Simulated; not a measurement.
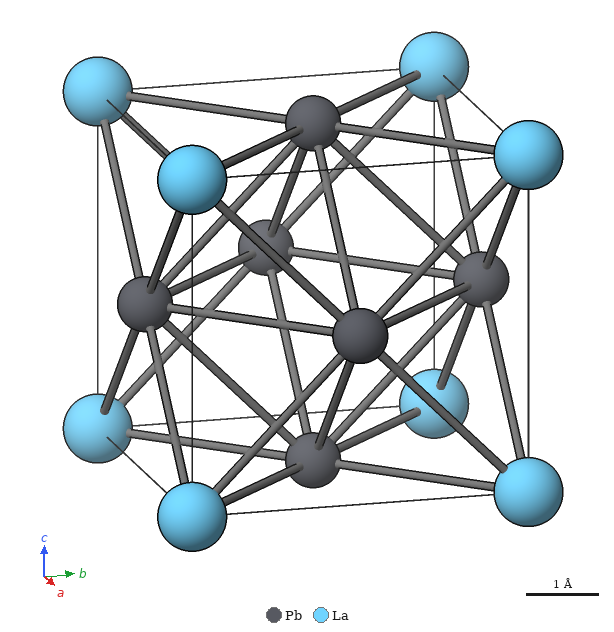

View slightly off an axis, drawn as a ball-and-stick model. The edges of the simulation cell are marked.

```yaml
crystal:
  lattice:
    - [4.87948, 0.00000, 0.00000]
    - [0.00000, 4.87948, 0.00000]
    - [0.00000, 0.00000, 4.87948]
  atoms:
    - { symbol: Pb, position: [0.00000, 0.50000, 0.50000] }
    - { symbol: Pb, position: [0.50000, 0.00000, 0.50000] }
    - { symbol: Pb, position: [0.50000, 0.50000, 0.00000] }
    - { symbol: La, position: [0.00000, 0.00000, 0.00000] }
```

Setup: DFT, PAW plane waves, r2SCAN; a basis cut at 500 eV, k-point mesh 7×7×7, cold smearing of 0.23 eV, no spin polarisation.

Q: How are the electrons shared out in a Bader analysis?

A: La +1.34 e; Pb -0.45 e.

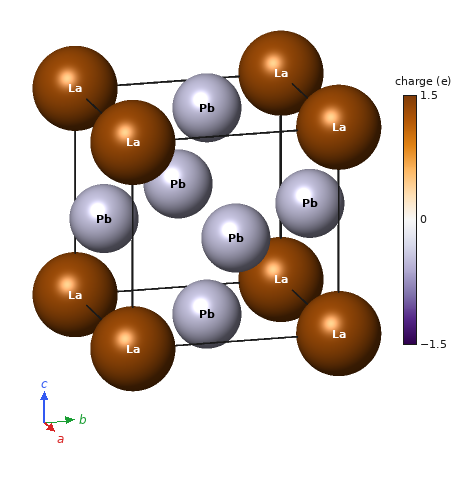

The atoms coloured by those charges.

This is a generated cell, made by putting these elements into a known structure type (the compound may or may not exist in this form), not relaxed. It went into a calculation with the program.

Time and hardware: the run behind this (4 atoms in its input) took 18 s of wall time on one thread (processor not recorded). The program was a development build.
